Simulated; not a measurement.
**Fe: 5 runs along one coordinate**

System: Fe (2 atoms in the cell).
Method: DFT, revPBE, plane waves (420 eV) with PAW, scalar-relativistic, no spin polarisation.

The 5 runs differ only in the geometry, by an even scaling of the cell at fixed fractional positions.

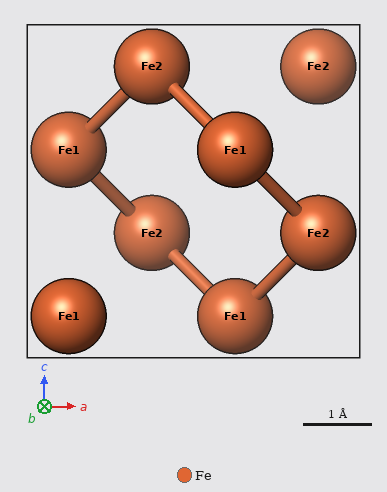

Figure 1. The structure of run 3 (ball-and-stick view of the cell 4 times as large as that of the calculation, set on its symmetry axes, along the b axis; atoms are numbered from 1 in the order of the input).

**Input of run 3**
```yaml
crystal:
  lattice:
    - [0.0, 2.4526971635, 2.4526971635]
    - [2.4526971635, 0.0, 2.4526971635]
    - [2.4526971635, 2.4526971635, 0.0]
  atoms:
    - { symbol: Fe, position: [0.125, 0.125, 0.125] }
    - { symbol: Fe, position: [0.875, 0.875, 0.875] }
hamiltonian:
  xc: revpbe
  pseudopotentials:
    kind: paw
    paw:
      Fe: "pseudopotentials/Fe.paw"
basis:
  ecutwfc: 420
  fft_grid_basis: typed
kpoints:
  mp_grid: { grid: [13, 13, 13], shift: [0, 0, 0] }
magnetization:
  spin_polarized: false
scf:
  occupations: { method: fermi_dirac, width: 0.1 }
  lower_state_search: "off"
output:
  stress: true
```

Lattice vectors (Å) and fractional positions of run 3:
```
   0.000000    2.452697    2.452697
   2.452697    0.000000    2.452697
   2.452697    2.452697    0.000000
Fe  0.125000  0.125000  0.125000
Fe  0.875000  0.875000  0.875000
```

Run 4 differs from it as follows:
```diff
-    - [0.0, 2.4526971635, 2.4526971635]
-    - [2.4526971635, 0.0, 2.4526971635]
-    - [2.4526971635, 2.4526971635, 0.0]
+    - [0.0, 2.5164318925, 2.5164318925]
+    - [2.5164318925, 0.0, 2.5164318925]
+    - [2.5164318925, 2.5164318925, 0.0]
```

**Results, with one run withheld**

```csv
run,volume per atom (Å³),"free energy per atom, from the lowest run given (meV)",pressure (GPa)
1,12.984,121.65,24.77
2,14.165,11.49,6.50
3,14.755,0.00,−0.02
4,15.935,?,?
5,16.525,78.51,−12.78
```

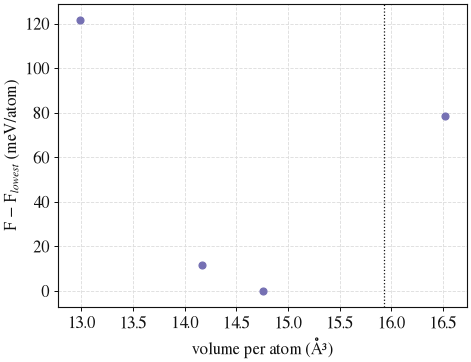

Figure 2. Free energy per atom of the runs given; the dotted line marks run 4.

Estimate the energy of run 4 from the others.

A quadratic polynomial in V^(−2/3) (the Birch–Murnaghan form), fitted to the 4 runs given, misses them by at most 0.30 meV per atom. With x = V^(−2/3) − 0.16805 Å⁻², it reads F = 1.7471 + 2118.6 x + 5.4903e+05 x² (meV per atom). At run 4 it gives 36.64 meV per atom, and the run itself gives 37.37. The slope of the fit gives a pressure −dF/dV of −9.53 GPa there, and the run prints −9.43 GPa. The two needn't agree exactly: the fit is approximate, and the printed stress carries an error of its own. The fit has its minimum at 14.769 Å³ per atom, where V d²F/dV² gives 146 GPa: the bulk modulus at this level, since symmetry fixes the shape and the positions.

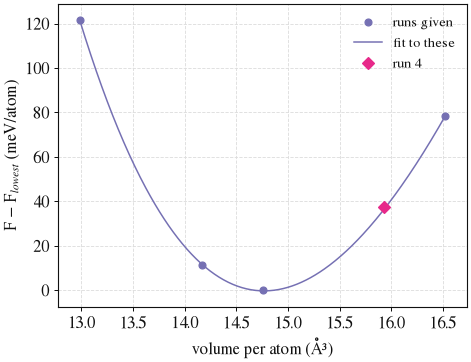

Figure 3. The fit and the withheld run.

**Output, shortened to warnings, some set-up lines, iterations and results (run 4)**
```
Basis set: ecut = 420 eV, 609 PW (Γ)
Symmetry: 48 space group operations
k-points: 84 of 2197
Initial density: superposition of atomic densities (neutral atoms: chi_scale 0, normalization atom), corrected by the library's trained network
[...]
SCF iter   1: F=—  HF=-8965.165524 eV  |F-HF|=—  |Δ(HF+E_count)|=         —  Δρ=1.60e-2  dr2=4.98e-2  ethr=1.77e-3  ⟨swp⟩=4.0  Hψ=6396  notcnv=0
SCF iter   2: F=—  HF=-8965.158546 eV  |F-HF|=—  |Δ(HF+E_count)|=   6.98e-3  Δρ=5.16e-3  dr2=4.96e-3  ethr=1.56e-4  ⟨swp⟩=2.0  Hψ=2555  notcnv=0
SCF iter   3: F=—  HF=-8965.157816 eV  |F-HF|=—  |Δ(HF+E_count)|=   7.30e-4  Δρ=1.66e-3  dr2=7.87e-4  ethr=1.55e-5  ⟨swp⟩=1.7  Hψ=2018  notcnv=0
SCF iter   4: F=—  HF=-8965.157758 eV  |F-HF|=—  |Δ(HF+E_count)|=   5.82e-5  Δρ=4.79e-4  dr2=5.81e-5  ethr=2.46e-6  ⟨swp⟩=2.0  Hψ=2350  notcnv=0
SCF iter   5: F=—  HF=-8965.157755 eV  |F-HF|=—  |Δ(HF+E_count)|=   2.25e-6  Δρ=1.06e-4  dr2=5.04e-6  ethr=1.82e-7  ⟨swp⟩=2.6  Hψ=2890  notcnv=0
SCF iter   6: F=—  HF=-8965.157756 eV  |F-HF|=—  |Δ(HF+E_count)|=   7.79e-7  Δρ=4.85e-5  dr2=7.84e-7  ethr=1.57e-8  ⟨swp⟩=1.1  Hψ=1827  notcnv=0
SCF iter   7: F=-8965.157756 eV  HF=-8965.157756 eV  |F-HF|=6.97e-9  |Δ(HF+E_count)|=   1.62e-7  Δρ=1.06e-5  dr2=2.39e-8  ethr=3.13e-10  ⟨swp⟩=3.0  Hψ=6664  notcnv=0
SCF 1 converged in 7 iterations: F = -8965.157756 eV  dr2 = 2.39e-8
SCF converged after 7 iterations
Free energy (F): -8965.157756 eV
Harris-Foulkes:  -8965.157756 eV  (|F-HF|=6.97e-9)
Internal energy: -8965.063430 eV  (E = F + TS)
E sigma→0 (E₀):  -8965.110593 eV
Entropy (-TS):   -0.094327 eV (-47.163 meV/atom)
Fermi energy:    11.992378 eV
--- Per-component energies (eV) ---
  E_band       = -630.998554
  E_kinetic    = 706.798788
  E_local      = -5501.391518  (includes V_loc(G=0)·N_el)
  E_nonlocal   = 433.735787
  E_hartree    = 2316.249803
  E_xc         = -234.110606
  E_vxc        = -300.930383  (∫ρ·V_xc dr)
  E_paw        = -2740.731368  (= ΣΔE_a)
  E_vpaw       = -601.725139  (= ΣTr[D̂ρ^β])
  E_aug_tail   = 0.001875  (compensation charges beyond the density's cutoff)
  E_ewald      = -3945.547558
  E_core_change = -0.068632  (= ΣΔE_core)
  E_smearing   = -0.094327  (= −TS)
  E_closure    = 0.000000  (closes the sum)
  Σ components = -8965.157756   (vs F -8965.157756, Δ=0.00e0)
--- Stress (GPa, compression-positive) ---
       -9.428222       0.000000       0.000000
        0.000000      -9.428222      -0.000000
       -0.000000       0.000000      -9.428222
  P = ⅓ Tr σ = -9.4282 GPa (-94.282 kbar)
```

Notes: The run has no spin polarisation, so a magnetic state may lie lower.

Timing: 5 timed runs behind this (revPBE equation of state; inputs of 2 atoms) took 1.4 to 1.6 s of wall time each (median 1.4 s), on 2 threads of Arm Neoverse V1. The hosts were shared, and the program was a development build.
